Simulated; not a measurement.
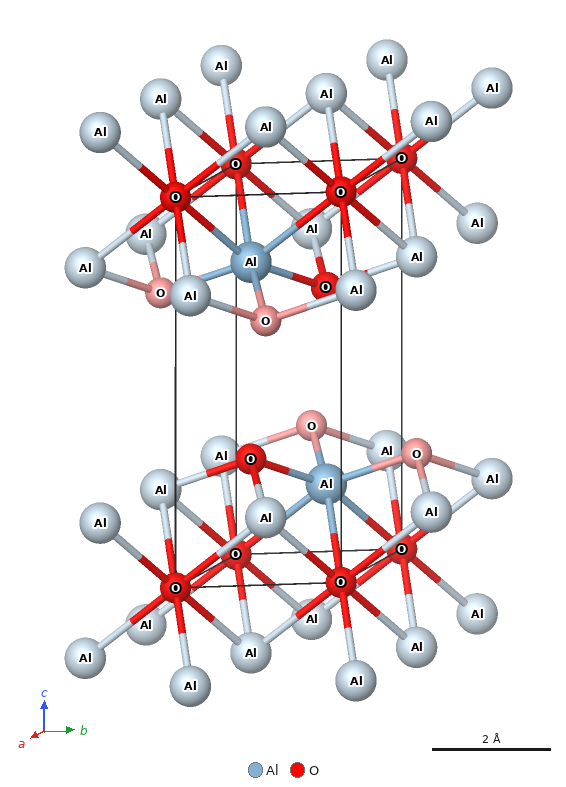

We look at a ball-and-stick model of the crystal slightly off an axis. The outline marks the conventional unit cell. Bonded atoms from the next cells complete the picture, in fainter colours.

Al2O3, space group P-3m1 (No. 164), a = 2.864 Å, b = 2.864 Å, c = 6.833 Å, α = 90.00°, β = 90.00°, γ = 120.00°. Origin of the cell: a structure type filled with these elements by a generator (whether the compound takes this form wasn't checked). Earlier steps of the study, as a rule a relaxation of our own, may have changed the cell and positions, so they can lie some per cent off the listed ones. A calculation with the program used it as input.

This one geometry was computed with an electronic-structure code (DFT, plane waves, PAW) at six levels of theory: PBE0, PBE, r2SCAN, dielectric-dependent PBE0 (fraction 1/eps_inf of PBE), HSE06 and LDA. It was relaxed beforehand with r2SCAN.

**Which level gives the highest pressure at this volume, and what does that say about its equilibrium volume?**

Highest: PBE (6.5 GPa), which points to the largest equilibrium volume. Lowest, with the smallest volume: LDA (-3.9 GPa). Levels within 0.5 GPa of each other can't be told apart.

**How does the band gap change with the level of theory?**

LDA: a gap of 4.72 eV, indirect; PBE: a gap of 4.80 eV, indirect; r2SCAN: a gap of 5.65 eV, indirect; HSE06: a gap of 6.59 eV, indirect; PBE0: a gap of 7.34 eV, indirect; dielectric-dependent PBE0 (fraction 1/eps_inf of PBE): a gap of 8.15 eV, indirect.

**Collect the results in a table.**

| level | cutoff (eV) | k-mesh of the run's cell | gap (eV) | pressure (GPa) |
| --- | --- | --- | --- | --- |
| PBE0 | 420 | 6×6×2 | 7.34 | -0.6 |
| PBE | 420 | 12×12×4 | 4.80 | 6.5 |
| r2SCAN | 500 | 12×12×4 | 5.65 | 0.0 |
| dielectric-dependent PBE0 (fraction 1/eps_inf of PBE) | 420 | 6×6×2 | 8.15 | -2.7 |
| HSE06 | 420 | 6×6×2 | 6.59 | -0.6 |
| LDA | 420 | 12×12×4 | 4.72 | -3.9 |

Gaps are taken on the k-mesh, the band path or extra points of each run.

Timing: 6 timed runs behind this (inputs of 5 atoms) took 1.7 to 24 s of wall time each (median 6.6 s), on 2 threads of AMD EPYC 7R13 (Zen 3), plus one NVIDIA H100 GPU for 3 of the runs. Among them: LDA single point, 1.7 s on 2 threads; PBE band structure, 1.8 s on 2 threads; r2SCAN single point, 3.1 s on 2 threads; PBE0 single point, 10 s on one NVIDIA H100 GPU, with 2 threads; HSE06 single point, 24 s on one NVIDIA H100 GPU, with 2 threads. This isn't a like-for-like benchmark. The hosts were shared with other jobs. The program was a development build.
